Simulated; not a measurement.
## Geometry relaxation of Al

The run: geometry relaxation of Al (Im-3m, 1 atom in the cell). Method and program: DFT, PBE, PAW with the program's default frozen-core files, scalar-relativistic, no spin polarisation.

The structure was built on a prototype by a generator; it need not be a known phase. Its volume is 0.97 times that of the source entry. It belongs to a series of runs on one base structure; here: bcc relaxed under pressure, PAW files. Figures and captions count atoms from 1; the log counts them from 0 in places.

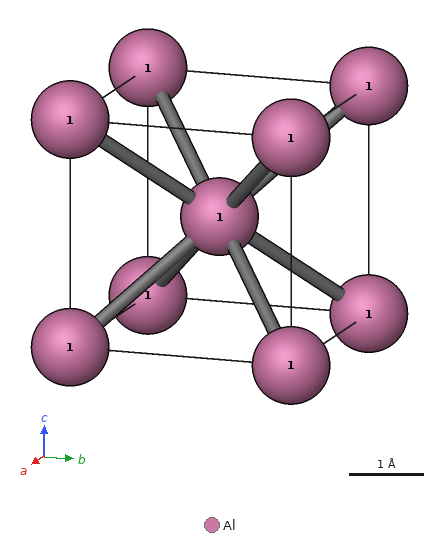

The starting structure (ball-and-stick view of the cell 2 times as large as that of the calculation, set on its symmetry axes, seen slightly off an axis; atoms are numbered from 1 in the order of the input). Near neighbours in the crystal (not all of them lie inside the picture): Al has 8 Al at 2.75 Å.

**Input**
```yaml
crystal:
  lattice:
    - [-1.5870530703, 1.5870530703, 1.5870530703]
    - [1.5870530703, -1.5870530703, 1.5870530703]
    - [1.5870530703, 1.5870530703, -1.5870530703]
  atoms:
    - { symbol: Al, position: [0.0, 0.0, 0.0] }
kpoints:
  mp_grid: { grid: [17, 17, 17] }
scf:
  occupations: { method: fermi_dirac, width: 0.05 }
hamiltonian:
  xc: pbe
  pseudopotentials: { kind: paw }
output:
  forces: true
  stress: true
  eigenvalues: true
  write_density: true
  write_potential: true
  elf: true
  volumetric_format: npy
relax:
  f_tol: 0.005
  max_steps: 40
  cell: { p_target: 2.6, stress_tol: 0.03 }
```

Run on 1 thread of Arm Neoverse V1, 24 GiB of memory available, shared host.

Launched with:
```bash
dft run input.yaml --threads 1 --pin off --max-ram 3584MiB --backend cpu --events-out ev --progress --plain --runs-dir out
```

**What the program printed**
```
Engine: dft, aarch64-unknown-linux-gnu
Pseudopotentials: kind: paw
Pseudopotential: Al, paw, valence charge 3, recommended cutoff 420 eV (normal), Al.paw
Functional definition: PBE
  parameter kappa = 0.804
  parameter beta = 0.06672455060314922
  exchange = pbe_x(kappa = kappa, mu = beta*pi^2/3)
  correlation = pbe_c(beta = beta)
Crystal: 1 atoms, lattice volume = 15.989 Å³
Basis set: ecut = 420 eV, 321 PW (Γ), exchange–correlation on 40×40×40 points (8 copies of the dense FFT grid, shifted against one another)
Bands: 6, of which v1, the nominal top of the filled ones, is band 2 counted from 1 (1 counted from 0)
Symmetry: 48 space group operations
Space group: Im-3m (ITA 229), of the structure as read, at distance tolerance 2.5e-5 Å
k-points: 165 of 4913
Non-local potential: Al, projectors of the file, l = 0: 2, l = 1: 2, l = 2: 1
PAW form: soft (Blöchl's): semilocal exchange-correlation on the pseudo side does not see the compensation charge
PAW one-centre angular grid: Al, 110 points (default); XC on 64 Gauss nodes
Initial density: superposition of atomic densities (neutral atoms: chi_scale 0, normalization atom), corrected by the library's trained network
Initial wavefunctions: pseudopotential atomic-orbital guess
Functional: x = pbe(κ = 0.804, μ = 0.2195149727645171), c = pbe(β = 0.06672455060314922)
SCF iter   1: F=—  HF=-537.394931 eV  |F-HF|=—  |Δ(HF+E_count)|=         —  Δρ=6.21e-4  dr2=4.20e-5  ethr=1.77e-3  ⟨swp⟩=4.6  Hψ=8831  notcnv=0
preconditioner: auto → none  [metal: Δε(μ)=0.051 eV  Ē_g=13.500 eV  σ=0.050 eV  W_gap=0.25  n_scr=0 (ndim 8)  ℏωp=16.1 eV  f_vac=0.000  D(μ)=0.53/eV (n_scr^D=0)]
SCF iter   2: F=—  HF=-537.394930 eV  |F-HF|=—  |Δ(HF+E_count)|=   6.78e-7  Δρ=3.04e-4  dr2=9.76e-6  ethr=1.40e-6  ⟨swp⟩=1.8  Hψ=2477  notcnv=0
iter 3 did not close the SCF: its close was put off for the readings that it lacked (scf_convergence_deferred on its scf_iter line)
SCF iter   3: F=-537.394934 eV  HF=-537.394934 eV  |F-HF|=8.41e-10  |Δ(HF+E_count)|=   3.72e-6  Δρ=1.01e-5  dr2=1.09e-8  ethr=3.25e-7  ⟨swp⟩=2.0  Hψ=1184  notcnv=0
iter 4 did not close the SCF: its close was put off for the readings that it lacked (scf_convergence_deferred on its scf_iter line)
SCF iter   4: F=-537.394934 eV  HF=-537.394934 eV  |F-HF|=7.42e-10  |Δ(HF+E_count)|=  6.37e-10  Δρ=2.64e-6  dr2=3.07e-10  ethr=3.62e-10  ⟨swp⟩=2.0  Hψ=1183  notcnv=0
iter 5 did not close the SCF: its close was put off for the readings that it lacked (scf_convergence_deferred on its scf_iter line)
SCF iter   5: F=-537.394934 eV  HF=-537.394934 eV  |F-HF|=3.64e-12  |Δ(HF+E_count)|=  7.65e-10  Δρ=1.99e-7  dr2=1.85e-12  ethr=1.02e-11  ⟨swp⟩=2.0  Hψ=1187  notcnv=0
SCF iter   6: F=-537.394934 eV  HF=-537.394934 eV  |F-HF|=4.55e-13  |Δ(HF+E_count)|=  3.64e-12  Δρ=6.60e-9  dr2=2.03e-15  ethr=1.00e-12  ⟨swp⟩=3.9  Hψ=3659  notcnv=0
SCF 1 converged in 6 iterations: F = -537.394934 eV  dr2 = 2.03e-15
  greatest PAW one-centre occupation: 0.461 electrons in one spin orbital (limit 2), on the Al atom at site 0 (counted from 0), in its partial waves of l = 0
relax step   1: F+E_penalty+E_count = -537.39493384 eV  Δ(F+E_penalty+E_count) = +0.000e0 eV  max|allowed force component| = 0.000e0 eV/Å  Δτ_max = 0.0000 Å  P = +4.309 GPa  Ω = 15.989 Å³  (6 SCF iters, accepted)
Crystal: 1 atoms, lattice volume = 16.326 Å³
Initial density: handed on by an earlier stage of this run
Initial wavefunctions: those handed on with the density
iter 1 solved again at ethr=1.80e-6 eV; its pass at ethr=3.10e-3 eV (dr2=5.41e-5 eV) is discarded
SCF iter   1: F=—  HF=-537.402044 eV  |F-HF|=—  |Δ(HF+E_count)|=         —  Δρ=5.65e-4  dr2=5.95e-5  ethr=1.80e-6  ⟨swp⟩=2.3  Hψ=10224  notcnv=0
preconditioner: auto → none  [metal: Δε(μ)=0.043 eV  Ē_g=13.317 eV  σ=0.050 eV  W_gap=0.21  n_scr=0 (ndim 8)  ℏωp=15.9 eV  f_vac=0.000  D(μ)=0.56/eV (n_scr^D=0)]
SCF iter   2: F=—  HF=-537.401990 eV  |F-HF|=—  |Δ(HF+E_count)|=   5.40e-5  Δρ=2.72e-4  dr2=1.37e-5  ethr=1.80e-6  ⟨swp⟩=1.0  Hψ=990  notcnv=0
SCF iter   3: F=-537.401974 eV  HF=-537.401974 eV  |F-HF|=1.43e-9  |Δ(HF+E_count)|=   1.59e-5  Δρ=4.07e-6  dr2=1.58e-9  ethr=3.33e-9  ⟨swp⟩=5.9  Hψ=5261  notcnv=0
SCF 2 converged in 3 iterations: F = -537.401974 eV  dr2 = 1.58e-9
relax step   2: F+E_penalty+E_count = -537.40197410 eV  Δ(F+E_penalty+E_count) = -7.040e-3 eV  max|allowed force component| = 0.000e0 eV/Å  Δτ_max = 0.0000 Å  P = +2.541 GPa  Ω = 16.326 Å³  energy of the carried Pulay correction = -1.279e-4 eV  (3 SCF iters, dr2 threshold 1.00e-7 eV, accepted)
Crystal: 1 atoms, lattice volume = 16.315 Å³
iter 1 solved again at ethr=2.56e-9 eV; its pass at ethr=3.10e-3 eV (dr2=7.67e-8 eV) is discarded
SCF iter   1: F=—  HF=-537.401798 eV  |F-HF|=—  |Δ(HF+E_count)|=         —  Δρ=2.10e-5  dr2=8.35e-8  ethr=2.56e-9  ⟨swp⟩=2.2  Hψ=9592  notcnv=0
preconditioner: auto → none  [metal: Δε(μ)=0.044 eV  Ē_g=13.323 eV  σ=0.050 eV  W_gap=0.22  n_scr=0 (ndim 8)  ℏωp=15.9 eV  f_vac=0.000  D(μ)=0.55/eV (n_scr^D=0)]
SCF iter   2: F=—  HF=-537.401796 eV  |F-HF|=—  |Δ(HF+E_count)|=   2.85e-6  Δρ=9.52e-6  dr2=1.72e-8  ethr=2.56e-9  ⟨swp⟩=1.0  Hψ=990  notcnv=0
SCF iter   3: F=-537.401795 eV  HF=-537.401795 eV  |F-HF|=8.19e-12  |Δ(HF+E_count)|=   1.69e-8  Δρ=3.75e-7  dr2=2.23e-11  ethr=2.87e-10  ⟨swp⟩=5.0  Hψ=2516  notcnv=0
SCF 3 converged in 3 iterations: F = -537.401795 eV  dr2 = 2.23e-11
relax step   3: F+E_penalty+E_count = -537.40179549 eV  Δ(F+E_penalty+E_count) = +1.786e-4 eV  max|allowed force component| = 0.000e0 eV/Å  Δτ_max = 0.0000 Å  P = +2.598 GPa  Ω = 16.315 Å³  energy of the carried Pulay correction = -1.236e-4 eV  (3 SCF iters, dr2 threshold 8.60e-9 eV, accepted)
Initial wavefunctions: pseudopotential atomic-orbital guess (no wavefunctions were taken with the density)
iter 1 solved again at ethr=3.83e-10 eV; its pass at ethr=3.10e-3 eV (dr2=1.15e-8 eV) is discarded
SCF iter   1: F=—  HF=-537.401942 eV  |F-HF|=—  |Δ(HF+E_count)|=         —  Δρ=1.82e-5  dr2=4.53e-9  ethr=3.83e-10  ⟨swp⟩=3.2  Hψ=12082  notcnv=0
SCF iter   2: F=—  HF=-537.401939 eV  |F-HF|=—  |Δ(HF+E_count)|=   2.79e-6  Δρ=8.99e-6  dr2=1.10e-9  ethr=1.51e-10  ⟨swp⟩=2.0  Hψ=1239  notcnv=0
SCF iter   3: F=—  HF=-537.401939 eV  |F-HF|=—  |Δ(HF+E_count)|=   1.35e-8  Δρ=5.27e-7  dr2=3.30e-11  ethr=3.66e-11  ⟨swp⟩=2.0  Hψ=1239  notcnv=0
SCF iter   4: F=—  HF=-537.401939 eV  |F-HF|=—  |Δ(HF+E_count)|=  4.09e-12  Δρ=2.92e-7  dr2=1.01e-11  ethr=1.00e-12  ⟨swp⟩=4.1  Hψ=2471  notcnv=0
SCF iter   5: F=-537.401939 eV  HF=-537.401939 eV  |F-HF|=0.00e0  |Δ(HF+E_count)|=  1.48e-12  Δρ=2.03e-8  dr2=4.95e-14  ethr=1.00e-12  ⟨swp⟩=4.0  Hψ=2238  notcnv=0
SCF 4 converged in 5 iterations: F = -537.401939 eV  dr2 = 4.95e-14
relax step   4: F+E_penalty+E_count = -537.40193893 eV  Δ(F+E_penalty+E_count) = -1.434e-4 eV  max|allowed force component| = 0.000e0 eV/Å  Δτ_max = 0.0000 Å  P = +2.615 GPa  Ω = 16.315 Å³  stress off target by 1.48e-2 GPa  SCF on the basis re-selected at this cell (its energy is not comparable with the rows above)  (5 SCF iters)
```

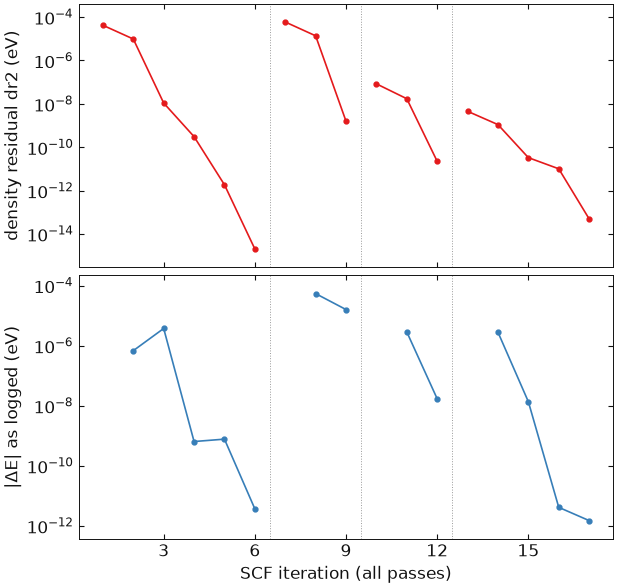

Convergence of the self-consistent field: density residual dr2 and size of the energy change against the SCF iteration. The dotted lines part the SCF passes of the relaxation: geometry steps, rejected trials and re-solves on a re-selected basis. The passes take 6, 3, 3 and 5 iterations.

```
basis re-selected at this cell: Δ(F+E_penalty+E_count) = -1.434e-4 eV, ΔP = +0.017 GPa vs the last step (what re-selecting the basis moved, of the pressure what is left beyond the Pulay correction that the steps carried, after the strain that the cell walked since its last selection, with what the two solves' SCF thresholds leave and, on support functions, any second-order correction that the steps lacked; it is no measure of the basis error at this ecutwfc). This SCF's stress stands 1.48e-2 GPa from its target on what of the cell is left free (relax.cell.stress_tol is 3.00e-2 GPa) and its largest allowed force component is 0.00e0 eV/Å (relax.f_tol is 5.00e-3 eV/Å): within both
SCF converged after 5 iterations
Free energy (F): -537.401939 eV
Harris-Foulkes:  -537.401939 eV  (|F-HF|=0.00e0)
Internal energy: -537.397520 eV  (E = F + TS)
E sigma→0 (E₀):  -537.399730 eV
Entropy (-TS):   -0.004419 eV (-4.419 meV/atom)
Fermi energy:    8.083618 eV
--- Per-component energies (eV) ---
  E_band       = 10.908015
  E_kinetic    = 22.874751
  E_local      = 10.111733  (includes V_loc(G=0)·N_el)
  E_nonlocal   = 10.508358
  E_hartree    = 0.067171
  E_xc         = -39.802573
  E_vxc        = -29.035406  (∫ρ·V_xc dr)
  E_paw        = -467.360446  (= ΣΔE_a)
  E_vpaw       = -3.685762  (= ΣTr[D̂ρ^β])
  E_aug_tail   = -0.000002  (compensation charges beyond the density's cutoff)
  E_ewald      = -73.796512
  E_smearing   = -0.004419  (= −TS)
  E_closure    = 0.000000  (closes the sum)
  Σ components = -537.401939   (vs F -537.401939, Δ=0.00e0)
--- Forces (eV/Å), atoms counted from 1 ---
  atom   1  Al     0.00000000    -0.00000000     0.00000000
  max |Σ_I F_I| component: 1.39e-32 eV/Å
--- Stress (GPa, compression-positive) ---
        2.614802      -0.000000       0.000000
        0.000000       2.614802       0.000000
        0.000000      -0.000000       2.614802
  P = ⅓ Tr σ = 2.6148 GPa (26.148 kbar)
--- Band table (eV; the first three rows and the last of 165) ---
  k-point 0: bands = ["-3.1400", "21.2841", "21.2841", "21.2841", "22.9344", "22.9344"]
  k-point 1: bands = ["-3.0397", "20.0684", "20.5944", "20.8807", "22.4797", "23.3949"]
  k-point 2: bands = ["-2.7393", "17.7987", "19.5813", "20.0046", "21.5789", "22.6201"]
  k-point 164: bands = ["8.9968", "9.9970", "9.9970", "11.0619", "11.8179", "14.0679"]
--- Relaxed structure (3 steps of the walk, 3 accepted, 1 SCFs on fresh bases) ---
  F+E_penalty+E_count = -537.40193893 eV   max|allowed force component| = 0.000e0 eV/Å   (the final SCF, on the basis selected at the relaxed cell)
  cell:  # Å, volume = 16.3149 Å³
    - [-1.5977484178554622, 1.5977484178554622, 1.5977484178554622]
    - [1.5977484178554622, -1.5977484178554622, 1.5977484178554622]
    - [1.5977484178554622, 1.5977484178554622, -1.5977484178554622]
  atoms:
    - { symbol: Al, position: [0.0, 0.0, 0.0] }
```

**File rho_z.tsv**
```
# z_ang	rho[e/angstrom^3]
# format = dft-planar-average/11
# lattice	-1.597748418	1.597748418	1.597748418
# lattice	1.597748418	-1.597748418	1.597748418
# lattice	1.597748418	1.597748418	-1.597748418
# sites	1
# site	13	0.000000000	0.000000000	0.000000000
0.000000	1.776056e-1
0.138369	1.779702e-1
0.276738	1.790678e-1
0.415107	1.809392e-1
0.553476	1.834690e-1
0.691845	1.860708e-1
0.830214	1.878573e-1
0.968584	1.882274e-1
1.106953	1.873681e-1
1.245322	1.861957e-1
1.383691	1.856768e-1
1.522060	1.861957e-1
1.660429	1.873681e-1
1.798798	1.882274e-1
1.937167	1.878573e-1
2.075536	1.860708e-1
2.213905	1.834690e-1
2.352274	1.809392e-1
2.490643	1.790678e-1
2.629012	1.779702e-1
```

**File v_z.tsv**
```
# z_ang	v_es[eV]	v_tot[eV]
# format = dft-planar-average/11
# xc	pbe
# density_cutoff_ev	1680
# datasets	Al=:simpson_from_first_knot:soft
# lattice	-1.597748418	1.597748418	1.597748418
# lattice	1.597748418	-1.597748418	1.597748418
# lattice	1.597748418	1.597748418	-1.597748418
# sites	1
# site	13	0.000000000	0.000000000	0.000000000
0.000000	8.519692e-1	-1.025964e1
0.138369	8.873006e-1	-1.016415e1
0.276738	1.004077e0	-9.859470e0
0.415107	1.251924e0	-9.301365e0
0.553476	1.735001e0	-8.415907e0
0.691845	2.561208e0	-7.198247e0
0.830214	3.728580e0	-5.816303e0
0.968584	5.046641e0	-4.463649e0
1.106953	6.201288e0	-3.300829e0
1.245322	6.936133e0	-2.537122e0
1.383691	7.176175e0	-2.284791e0
1.522060	6.936133e0	-2.537122e0
1.660429	6.201288e0	-3.300829e0
1.798798	5.046641e0	-4.463649e0
1.937167	3.728580e0	-5.816303e0
2.075536	2.561208e0	-7.198247e0
2.213905	1.735001e0	-8.415907e0
2.352274	1.251924e0	-9.301365e0
2.490643	1.004077e0	-9.859470e0
2.629012	8.873006e-1	-1.016415e1
```

**Trajectory as extended XYZ (Å, eV, eV/Å), 4 frames, from step=1 to step=4**
```
1
Lattice="-1.5871 1.5871 1.5871 1.5871 -1.5871 1.5871 1.5871 1.5871 -1.5871" Properties=species:S:1:pos:R:3:forces:R:3 step=1 energy=-537.39493 pressure_GPa=4.31
Al    0.0000    0.0000    0.0000    0.0000   0.0000   0.0000
1
Lattice="-1.5981 1.5981 1.5981 1.5981 -1.5981 1.5981 1.5981 1.5981 -1.5981" Properties=species:S:1:pos:R:3:forces:R:3 step=2 energy=-537.40197 pressure_GPa=2.54
Al    0.0000    0.0000    0.0000    0.0000   0.0000   0.0000
1
Lattice="-1.5977 1.5977 1.5977 1.5977 -1.5977 1.5977 1.5977 1.5977 -1.5977" Properties=species:S:1:pos:R:3:forces:R:3 step=3 energy=-537.40179 pressure_GPa=2.60
Al    0.0000    0.0000    0.0000    0.0000   0.0000   0.0000
1
Lattice="-1.5977 1.5977 1.5977 1.5977 -1.5977 1.5977 1.5977 1.5977 -1.5977" Properties=species:S:1:pos:R:3:forces:R:3 step=4 energy=-537.40194 pressure_GPa=2.61
Al    0.0000    0.0000    0.0000    0.0000   0.0000   0.0000
```

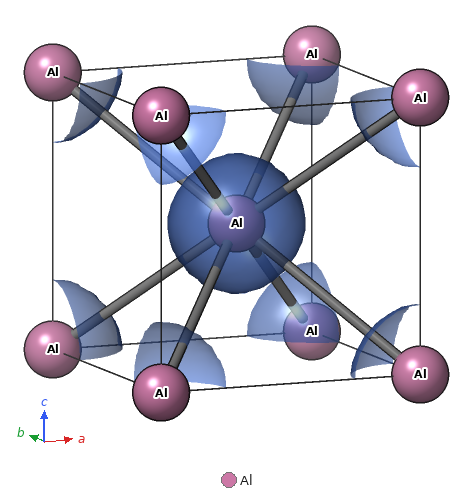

Isosurface of the ELF at 0.4 (blue), seen slightly off an axis. Core shells and regions of very low density are left out. Sticks mark near contacts. The outline is the cell set on symmetry axes. The ELF exceeds this value in one network that runs through the whole crystal, counted in one cell of 2 atoms. Along the contacts the grid gives the following. Al–Al (2.77 Å): the ELF peaks at about 0.65 between the atoms. The fields are those of the smooth PAW valence density.

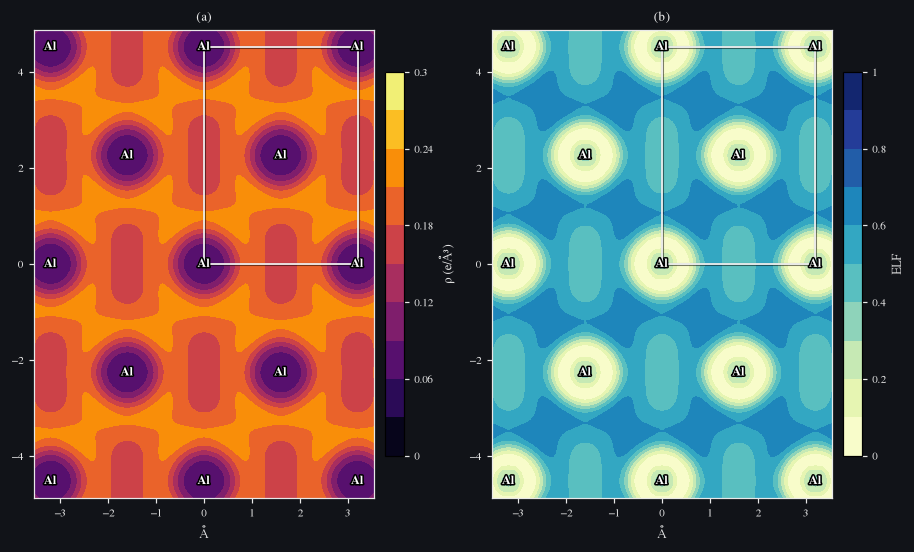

(a) valence electron density; (b) ELF on the (011) plane of the conventional cell. Al–Al (2.77 Å): ρ is about 0.21 e/Å³ halfway; the ELF peaks at about 0.65 between the atoms. Away from the nuclei the density in this plane falls to 0.16 e/Å³ at its lowest.

**Summary**

| quantity | value |
| --- | --- |
| outcome | converged |
| space group (tolerance 0.01 Å) | Im-3m (229) |
| electrons treated | 3 |
| free energy | −537.4019 eV |
| Fermi energy | 8.084 eV |
| pressure | 2.61 GPa |
| final volume | 16.31 Å³ |
| largest force (length of the vector) at the end | under 0.001 eV/Å |
| final cell | a = 2.767 Å, b = 2.767 Å, c = 2.767 Å, α = 109.47°, β = 109.47°, γ = 109.47° |
| wall time | 5.6 s |
| peak memory | 0.28 GiB |
